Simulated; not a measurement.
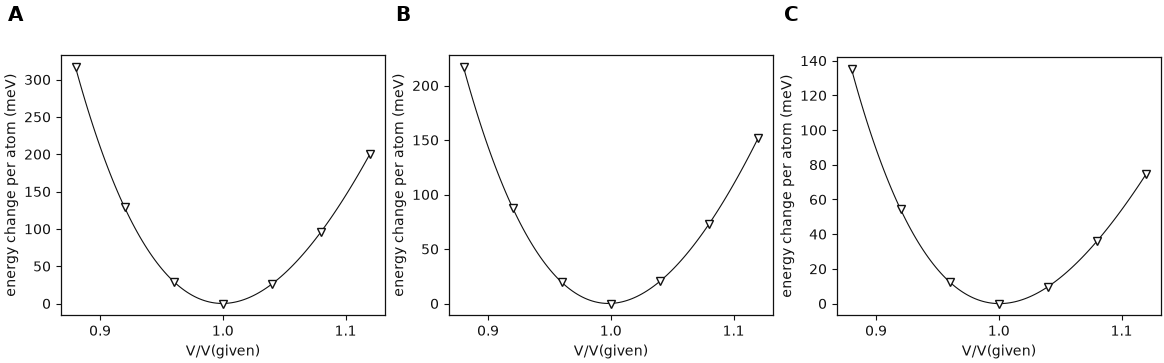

Each panel shows the energy change per atom against V/V(given) for one of these solids: Au, P6_3/mmc (No. 194), 18.5 Å³/atom; Mo, Im-3m (No. 229), 16.0 Å³/atom; Os, P6_3/mmc (No. 194), 14.4 Å³/atom.

Computed with an electronic-structure code: plane-wave DFT, scalar-relativistic PAW made under PBE with cores redone for the functional, no dispersion; the given relaxed cell is scaled uniformly, energy at zero smearing counts from the unscaled cell, pressure at the given Fermi-Dirac smearing is positive in compression. Level: RPBE, no spin polarisation.

Question: Which panel belongs to which solid?

Answer: A is Os (energy change per atom from 0 meV to 317 meV, V0 14.42 Å³/atom, B0 383 GPa); B is Mo (energy change per atom from 0 meV to 217 meV, V0 16 Å³/atom, B0 249 GPa); C is Au (energy change per atom from 0 meV to 135 meV, V0 18.53 Å³/atom, B0 119 GPa).

Run times: 21 timed runs behind this (RPBE equation of state) took 1.2 to 6.9 s of wall time each (median 1.7 s), on 2 to 4 threads (processor not recorded). The program was a development build.
